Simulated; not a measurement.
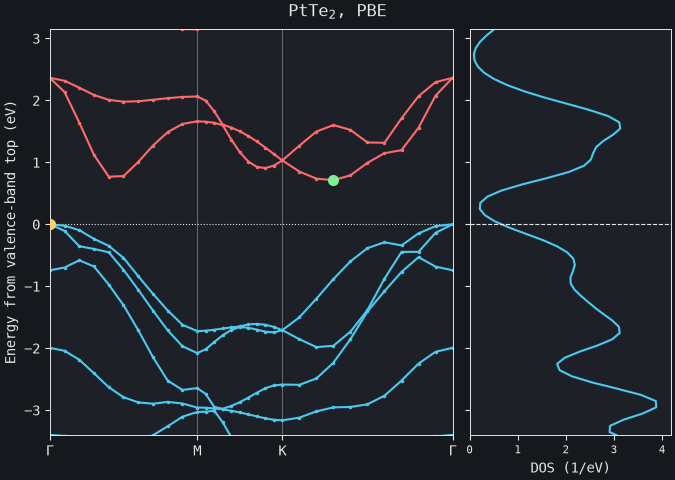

Write a caption that states what the plot shows.

Band structure and density of states of a single 1T layer of PtTe2, 3 atoms in the cell, relaxed with r2SCAN. PBE, built-in PAW set, no spin polarisation, no spin-orbit coupling, 12×12×1 k mesh, 420 eV cutoff, Fermi-Dirac smearing of 0.02 eV. Energies are counted from the top of the valence band. The DOS curve is built from the levels of the k mesh with Gaussians 0.55 eV wide, which also blur the band edges; ripples of that width can come from the mesh.

A semiconductor. The gap along this path is 0.71 eV and indirect, from the valence-band top at Γ to the conduction-band bottom between K and Γ; the smallest direct gap is 1.12 eV, between Γ and M. Two bands meet at the valence-band top at Γ: it is doubly degenerate (spin aside). The top valence band spans 1.7 eV and the lowest conduction band 1.7 eV. The direct gaps are 3.39 eV at M, 2.37 eV at Γ and 2.74 eV at K.

Spin-orbit coupling is left out, which matters for Pt and Te. LDA, GGA and most meta-GGA functionals understate gaps. The sheet was built from a prototype and needn't be a known or stable phase.

The PBE band structure behind this (3 atoms in its input) took 9.2 s of wall time on 2 threads of AMD EPYC 7R13 (Zen 3), with a peak memory of 0.84 GiB. Command: `dft run input.yaml --threads 2 --pin off --max-ram 29491MiB --backend cpu --events-out ev --progress --plain --runs-dir out`. The host was shared, and the program was a development build.
